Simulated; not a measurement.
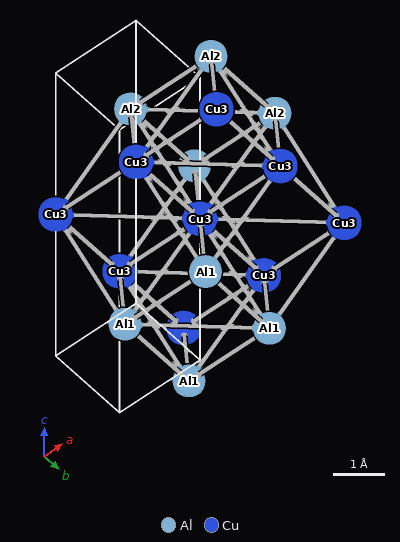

The structure as given in the input (ball-and-stick view of the cell of the calculation, repeated 2 × 2 × 1, seen at an oblique angle; atoms are numbered from 1 in the order of the input). Near neighbours in the crystal (not all of them lie inside the picture): Al has 9 Al at 2.83 to 2.87 Å and 3 Cu at 2.57 Å; Cu has 6 Al at 2.57 Å and 6 Cu at 2.87 Å.

# Run report: Al2Cu, geometry relaxation

Al2Cu (P-3m1, 3 atoms in the cell), computed with DFT PBE, scalar-relativistic, plane waves, PAW, no spin polarisation.

The structure was made by a generator, so it may or may not be a known phase. Figures and captions count atoms from 1; the log counts them from 0 in places.

### Log
```
Engine: dft, aarch64-unknown-linux-gnu
Pseudopotentials: kind: paw
Pseudopotential: Al, paw, valence charge 3, recommended cutoff 420 eV (normal), Al.paw
Pseudopotential: Cu, paw, valence charge 19, recommended cutoff 420 eV (normal), Cu.paw
Functional definition: PBE
  parameter kappa = 0.804
  parameter beta = 0.06672455060314922
  exchange = pbe_x(kappa = kappa, mu = beta*pi^2/3)
  correlation = pbe_c(beta = beta)
Crystal: 3 atoms, lattice volume = 44.311 Å³
Basis set: ecut = 420 eV, 897 PW (Γ), exchange–correlation on 40×40×90 points (8 copies of the dense FFT grid, shifted against one another)
Bands: 17, of which v1, the nominal top of the filled ones, is band 13 counted from 1 (12 counted from 0)
Symmetry: 12 space group operations
Space group: P-3m1 (ITA 164), of the structure as read, at distance tolerance 3.5e-5 Å
k-points: 266 of 2592
Non-local potential: Al, projectors of the file, l = 0: 2, l = 1: 2, l = 2: 1
Non-local potential: Cu, projectors of the file, l = 0: 3, l = 1: 2, l = 2: 3, l = 3: 1
PAW form: soft (Blöchl's): semilocal exchange-correlation on the pseudo side does not see the compensation charge
PAW one-centre angular grid: Al, 110 points (default); XC on 64 Gauss nodes
PAW one-centre angular grid: Cu, 590 points (default); XC on 64 Gauss nodes
Initial density: superposition of atomic densities (neutral atoms: chi_scale 0, normalization atom), corrected by the library's trained network
Initial wavefunctions: pseudopotential atomic-orbital guess
Functional: x = pbe(κ = 0.804, μ = 0.2195149727645171), c = pbe(β = 0.06672455060314922)
SCF iter   1: F=—  HF=-7700.483996 eV  |F-HF|=—  |Δ(HF+E_count)|=         —  Δρ=2.19e-3  dr2=3.84e-3  ethr=1.77e-3  ⟨swp⟩=5.2  Hψ=22792  notcnv=0
preconditioner: auto → none  [metal: Δε(μ)=0.026 eV  Ē_g=8.171 eV  σ=0.100 eV  W_gap=0.14  n_scr=4 (ndim 8)  ℏωp=23.0 eV  f_vac=0.000  D(μ)=0.77/eV (n_scr^D=2)  sad-step TF]
SCF iter   2: F=—  HF=-7700.483872 eV  |F-HF|=—  |Δ(HF+E_count)|=   1.24e-4  Δρ=1.98e-3  dr2=3.29e-3  ethr=1.54e-5  ⟨swp⟩=2.2  Hψ=8408  notcnv=0
SCF iter   3: F=—  HF=-7700.483407 eV  |F-HF|=—  |Δ(HF+E_count)|=   4.65e-4  Δρ=8.65e-4  dr2=3.51e-4  ethr=1.32e-5  ⟨swp⟩=1.8  Hψ=4951  notcnv=0
SCF iter   4: F=—  HF=-7700.483350 eV  |F-HF|=—  |Δ(HF+E_count)|=   5.62e-5  Δρ=4.18e-4  dr2=6.57e-5  ethr=1.41e-6  ⟨swp⟩=2.0  Hψ=6224  notcnv=0
SCF iter   5: F=—  HF=-7700.483341 eV  |F-HF|=—  |Δ(HF+E_count)|=   9.68e-6  Δρ=1.52e-4  dr2=8.83e-6  ethr=2.63e-7  ⟨swp⟩=1.9  Hψ=5943  notcnv=0
SCF iter   6: F=—  HF=-7700.483341 eV  |F-HF|=—  |Δ(HF+E_count)|=   1.73e-7  Δρ=3.64e-5  dr2=3.91e-7  ethr=3.53e-8  ⟨swp⟩=1.6  Hψ=4877  notcnv=0
SCF iter   7: F=-7700.483341 eV  HF=-7700.483341 eV  |F-HF|=1.96e-9  |Δ(HF+E_count)|=   6.27e-8  Δρ=5.71e-6  dr2=9.92e-9  ethr=4.00e-10  ⟨swp⟩=8.5  Hψ=25737  notcnv=0
SCF 1 converged in 7 iterations: F = -7700.483341 eV  dr2 = 9.92e-9
  greatest PAW one-centre occupation: 1.000 electrons in one spin orbital (limit 2), on the Cu atom at site 2 (counted from 0), in its partial waves of l = 0
relax step   1: F+E_penalty+E_count = -7700.48334104 eV  Δ(F+E_penalty+E_count) = +0.000e0 eV  max|allowed force component| = 1.011e-3 eV/Å  Δτ_max = 0.0000 Å  P = +0.004 GPa  Ω = 44.311 Å³  (7 SCF iters, dr2 threshold 1.00e-7 eV, accepted)
Initial density: handed on by an earlier stage of this run
Initial wavefunctions: pseudopotential atomic-orbital guess (no wavefunctions were taken with the density)
iter 1 solved again at ethr=5.69e-8 eV; its pass at ethr=3.10e-3 eV (dr2=1.42e-5 eV) is discarded
SCF iter   1: F=—  HF=-7700.483345 eV  |F-HF|=—  |Δ(HF+E_count)|=         —  Δρ=6.69e-6  dr2=1.52e-8  ethr=5.69e-8  ⟨swp⟩=3.0  Hψ=34471  notcnv=0
preconditioner: auto → none  [metal: Δε(μ)=0.035 eV  Ē_g=8.163 eV  σ=0.100 eV  W_gap=0.20  n_scr=4 (ndim 8)  ℏωp=23.0 eV  f_vac=0.000  D(μ)=0.79/eV (n_scr^D=2)]
SCF iter   2: F=—  HF=-7700.483341 eV  |F-HF|=—  |Δ(HF+E_count)|=   4.41e-6  Δρ=2.41e-6  dr2=2.41e-9  ethr=6.06e-11  ⟨swp⟩=2.0  Hψ=6845  notcnv=0
SCF iter   3: F=—  HF=-7700.483341 eV  |F-HF|=—  |Δ(HF+E_count)|=  1.01e-10  Δρ=1.31e-6  dr2=7.58e-10  ethr=9.66e-12  ⟨swp⟩=1.9  Hψ=5678  notcnv=0
SCF iter   4: F=—  HF=-7700.483341 eV  |F-HF|=—  |Δ(HF+E_count)|=  3.46e-11  Δρ=6.61e-7  dr2=1.66e-10  ethr=3.03e-12  ⟨swp⟩=2.0  Hψ=6355  notcnv=0
iter 5 did not close the SCF: its close was put off for the readings that it lacked (scf_convergence_deferred on its scf_iter line)
SCF iter   5: F=-7700.483341 eV  HF=-7700.483341 eV  |F-HF|=1.82e-12  |Δ(HF+E_count)|=  3.09e-11  Δρ=1.69e-7  dr2=1.33e-11  ethr=1.00e-12  ⟨swp⟩=2.0  Hψ=6296  notcnv=0
SCF iter   6: F=-7700.483341 eV  HF=-7700.483341 eV  |F-HF|=1.82e-12  |Δ(HF+E_count)|=  2.73e-12  Δρ=4.43e-8  dr2=8.14e-13  ethr=1.00e-12  ⟨swp⟩=3.5  Hψ=17034  notcnv=0
SCF 2 converged in 6 iterations: F = -7700.483341 eV  dr2 = 8.14e-13
relax step   2: F+E_penalty+E_count = -7700.48334105 eV  Δ(F+E_penalty+E_count) = -2.721e-9 eV  max|allowed force component| = 1.016e-3 eV/Å  Δτ_max = 0.0000 Å  P = +0.004 GPa  Ω = 44.311 Å³  stress off target by 2.51e-2 GPa  SCF on the basis re-selected at this cell (its energy is not comparable with the rows above)  (6 SCF iters)
```

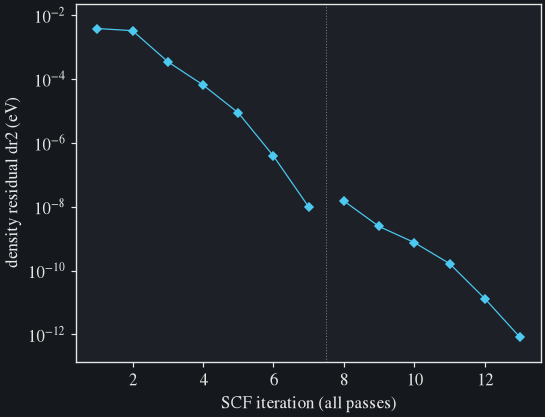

Convergence of the self-consistent field: density residual dr2 against the SCF iteration. The dotted lines part the SCF passes of the relaxation: geometry steps, rejected trials and re-solves on a re-selected basis. The passes take 7 and 6 iterations.

```
basis re-selected at this cell: Δ(F+E_penalty+E_count) = -2.721e-9 eV, ΔP = +0.000 GPa vs the last step (what re-selecting the basis moved, of the pressure what is left beyond the Pulay correction that the steps carried, after the strain that the cell walked since its last selection, with what the two solves' SCF thresholds leave and, on support functions, any second-order correction that the steps lacked; it is no measure of the basis error at this ecutwfc). This SCF's stress stands 2.51e-2 GPa from its target on what of the cell is left free (relax.cell.stress_tol is 5.00e-2 GPa) and its largest allowed force component is 1.02e-3 eV/Å (relax.f_tol is 1.00e-2 eV/Å): within both
SCF converged after 6 iterations
Free energy (F): -7700.483341 eV
Harris-Foulkes:  -7700.483341 eV  (|F-HF|=1.82e-12)
Internal energy: -7700.479396 eV  (E = F + TS)
E sigma→0 (E₀):  -7700.481368 eV
Entropy (-TS):   -0.003945 eV (-1.315 meV/atom)
Fermi energy:    10.528309 eV
--- Per-component energies (eV) ---
  E_band       = -456.326024
  E_kinetic    = 345.856001
  E_local      = -6766.990401  (includes V_loc(G=0)·N_el)
  E_nonlocal   = 408.743948
  E_hartree    = 3093.624752
  E_xc         = -169.431841
  E_vxc        = -174.021307  (∫ρ·V_xc dr)
  E_paw        = -2596.479998  (= ΣΔE_a)
  E_vpaw       = -457.163975  (= ΣTr[D̂ρ^β])
  E_aug_tail   = 0.000240  (compensation charges beyond the density's cutoff)
  E_ewald      = -2015.802097
  E_smearing   = -0.003945  (= −TS)
  E_closure    = -0.000000  (closes the sum)
  Σ components = -7700.483341   (vs F -7700.483341, Δ=0.00e0)
--- Forces (eV/Å), atoms counted from 1 ---
  atom   1  Al    -0.00000000     0.00000000    -0.00101566
  atom   2  Al    -0.00000000    -0.00000000     0.00101566
  atom   3  Cu     0.00000000     0.00000000     0.00000000
  max |Σ_I F_I| component: 1.39e-17 eV/Å
--- Stress (GPa, compression-positive) ---
        0.019123       0.000000      -0.000000
       -0.000000       0.019123      -0.000000
       -0.000000      -0.000000      -0.025059
  P = ⅓ Tr σ = 0.0044 GPa (0.044 kbar)
--- Band table (eV; the first three rows and the last of 266) ---
  k-point 0: bands = ["-102.8394", "-60.3127", "-60.1386", "-60.1386", "-0.4477", "3.0579", "3.7894", "6.6491", "7.0190", "7.0190", "7.2903", "7.2903", "14.1846", "15.9611", "21.4462", "21.4462", "21.6483"]
  k-point 1: bands = ["-102.8394", "-60.3127", "-60.1386", "-60.1386", "-0.3907", "2.5123", "4.3966", "6.6814", "7.0190", "7.0190", "7.2903", "7.2903", "13.2131", "17.0118", "21.5048", "21.5048", "21.6542"]
  k-point 2: bands = ["-102.8393", "-60.3126", "-60.1386", "-60.1386", "-0.2238", "1.8091", "5.2255", "6.8236", "7.0190", "7.0190", "7.2901", "7.2901", "11.8031", "18.6529", "21.6488", "21.6488", "21.6956"]
  k-point 265: bands = ["-102.8376", "-60.3102", "-60.1526", "-60.1526", "6.0995", "6.0995", "6.4604", "6.5273", "6.5273", "7.8553", "8.5622", "8.5622", "9.8435", "10.1625", "10.1625", "15.4420", "15.9237"]
--- Relaxed structure (1 steps of the walk, 1 accepted, 1 SCFs on fresh bases) ---
  F+E_penalty+E_count = -7700.48334105 eV   max|allowed force component| = 1.016e-3 eV/Å   (the final SCF, on the basis selected at the relaxed cell)
  cell:  # Å, volume = 44.3113 Å³
    - [2.866497633782425, 0.0, 0.0]
    - [-1.4332488168912125, 2.4824597707435623, 0.0]
    - [0.0, 0.0, 6.2270223]
  atoms:
    - { symbol: Al, position: [0.3333333333333333, 0.6666666666666666, 0.18401399999999998] }
    - { symbol: Al, position: [0.6666666666666665, 0.3333333333333333, 0.815986] }
    - { symbol: Cu, position: [0.0, 0.0, 0.49999999999999994] }
```

### Trajectory as extended XYZ (Å, eV, eV/Å), 2 frames, from step=1 to step=2
```
3
Lattice="2.8665 0.0000 0.0000 -1.4332 2.4825 0.0000 0.0000 0.0000 6.2270" Properties=species:S:1:pos:R:3:forces:R:3 step=1 energy=-7700.48334 pressure_GPa=0.00
Al    0.0000    1.6550    1.1459    0.0000   0.0000  -0.0010
Al    1.4332    0.8275    5.0812    0.0000   0.0000   0.0010
Cu    0.0000    0.0000    3.1135    0.0000   0.0000   0.0000
3
Lattice="2.8665 0.0000 0.0000 -1.4332 2.4825 0.0000 0.0000 0.0000 6.2270" Properties=species:S:1:pos:R:3:forces:R:3 step=2 energy=-7700.48334 pressure_GPa=0.00
Al    0.0000    1.6550    1.1459    0.0000   0.0000  -0.0010
Al    1.4332    0.8275    5.0812    0.0000   0.0000   0.0010
Cu    0.0000    0.0000    3.1135    0.0000   0.0000   0.0000
```

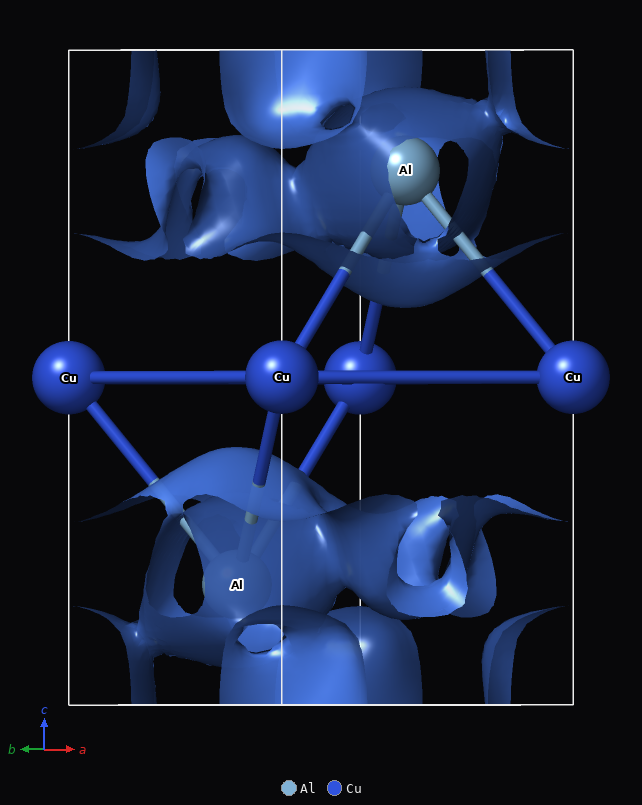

Isosurface of the electron localisation function at 0.5 (blue), seen at an oblique angle. Only the valence region is drawn (cores and ρ < 0.01 e/Å³ removed). Sticks mark near contacts. The outline is the cell set on symmetry axes. Values along some short contacts: Al–Cu (2.57 Å): the ELF peaks at about 0.65 between the atoms. Al–Al (2.83 Å): the ELF peaks at about 0.70 between the atoms. In a PAW calculation such maps are meaningful between the atoms, not at the nuclei.

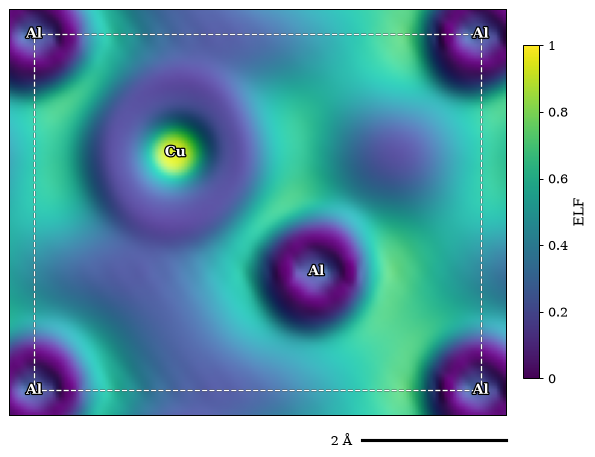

Electron localisation function on the (110) plane of the conventional cell. Atoms in the plane: Al and Cu. Al–Cu (2.57 Å): the ELF peaks at about 0.65 between the atoms. Al–Al (2.83 Å): the ELF peaks at about 0.70 between the atoms. The ELF has a maximum of about 0.65 in the space between the atoms. The strong features right at Cu lie inside the PAW spheres (semicore, d or f shells) and say nothing about bonding.

The run was set up as follows.

### Input file
```yaml
crystal:
  lattice:
    - [2.8664976, 0.0, 0.0]
    - [-1.4332488, 2.4824598, 0.0]
    - [0.0, 0.0, 6.2270223]
  atoms:
    - { symbol: Al, position: [0.3333333, 0.6666667, 0.184014] }
    - { symbol: Al, position: [0.6666667, 0.3333333, 0.815986] }
    - { symbol: Cu, position: [0.0, 0.0, 0.5] }
basis:
  ecutwfc: 420
kpoints:
  mp_grid: { grid: [18, 18, 8] }
hamiltonian:
  xc: pbe
scf:
  occupations: { method: gaussian, width: 0.1 }
output:
  forces: true
  stress: true
  eigenvalues: true
  write_density: true
  write_potential: true
  elf: true
  volumetric_format: npy
relax:
  adjacent_minimum: "off"
  f_tol: 0.01
  max_steps: 80
  cell: { stress_tol: 0.05 }
```

Launched with:
```bash
dft run input.yaml --threads 1 --pin off --max-ram 3072MiB --backend cpu --events-out ev --progress --plain --runs-dir out
```

### Results in brief

```json
{"quantity": "outcome", "value": "converged"}
{"quantity": "space group (tolerance 0.01 Å)", "value": "P-3m1 (164)"}
{"quantity": "electrons treated", "value": "25"}
{"quantity": "free energy", "value": "−7700.4833 eV"}
{"quantity": "Fermi energy", "value": "10.528 eV"}
{"quantity": "gap on the k-point mesh", "value": "none (metallic)"}
{"quantity": "pressure", "value": "0.00 GPa"}
{"quantity": "final volume", "value": "44.31 Å³"}
{"quantity": "largest force (length of the vector) at the end", "value": "0.001 eV/Å"}
{"quantity": "final cell", "value": "a = 2.866 Å, b = 2.866 Å, c = 6.227 Å, α = 90.00°, β = 90.00°, γ = 120.00°"}
{"quantity": "hardware", "value": "1 thread of Arm Neoverse V1, 24 GiB of memory available, shared host"}
{"quantity": "wall time", "value": "29 s"}
{"quantity": "peak memory", "value": "0.47 GiB"}
```
